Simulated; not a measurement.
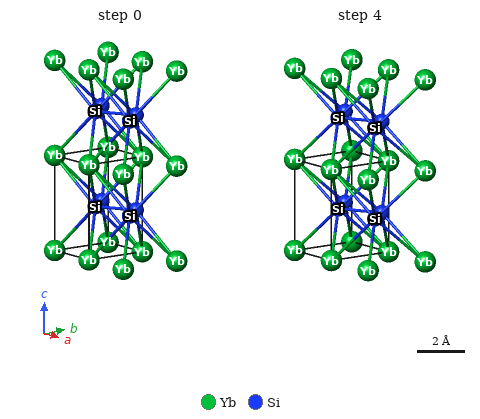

The structure of a crystal of YbSi2 (a generated structure, set up in P6/mmm) (coarse preliminary run) before (left) and after (right) a relaxation, at one scale.

Style: ball-and-stick. Shown: the cell of the calculation, repeated 2 × 1 × 2 with one cell outlined, slightly off an axis.

All numbers below come from an electronic-structure code, DFT PBE, scalar-relativistic, plane waves, PAW.

The input:
```yaml
crystal:
  lattice:
    - [3.78017962, 0.0, 0.0]
    - [-1.89008981, 3.27373158, 0.0]
    - [0.0, 0.0, 4.09303508]
  atoms:
    - { symbol: Yb, position: [0.0, 0.0, 0.0] }
    - { symbol: Si, position: [0.3333333333, 0.6666666667, 0.5] }
    - { symbol: Si, position: [0.6666666667, 0.3333333333, 0.5] }
basis:
  ecutwfc: 420
kpoints:
  mp_grid: { grid: [6, 6, 6] }
hamiltonian:
  xc: pbe
scf:
  occupations: { method: gaussian, width: 0.1 }
output:
  forces: true
  stress: true
  eigenvalues: true
relax:
  adjacent_minimum: "off"
  f_tol: 0.05
  max_steps: 80
  cell: { stress_tol: 0.5 }
```

Command:
```bash
dft run input.yaml --threads 8 --pin off --max-ram 14336MiB --backend cpu --events-out ev --progress --plain --runs-dir out
```

What changed between the two?

Answer. Over 3 accepted moves (4 points after the start) the energy falls by 144 meV per atom. All forces vanish by symmetry, so only the cell relaxes. The pressure goes from 14.59 to 0.25 GPa. The SCF was repeated once at an unchanged geometry on a basis and grid sized afresh for the cell, which shifted the energy by 0.8 meV per atom at most. The atoms keep their places relative to the cell (all moves are under 0.005 Å). The drawn cell changes as follows: a = b 3.780 → 4.047 Å (+7.1 %), c 4.093 → 3.921 Å (−4.2 %); the volume changes by +9.8 %. Some distances before and after: Si2–Si3 2.182 → 2.336 Å, Yb1–Si2 2.992 → 3.050 Å. The space group stays P6/mmm (No. 191).

Limits of the set-up: 4f states are treated without a Hubbard U.

Timing: the PBE cell relaxation behind this (3 atoms in its input) took 2.5 s of wall time on 8 threads of Arm Neoverse V1, with a peak memory of 0.41 GiB. The host was shared with other jobs. The program was a development build.
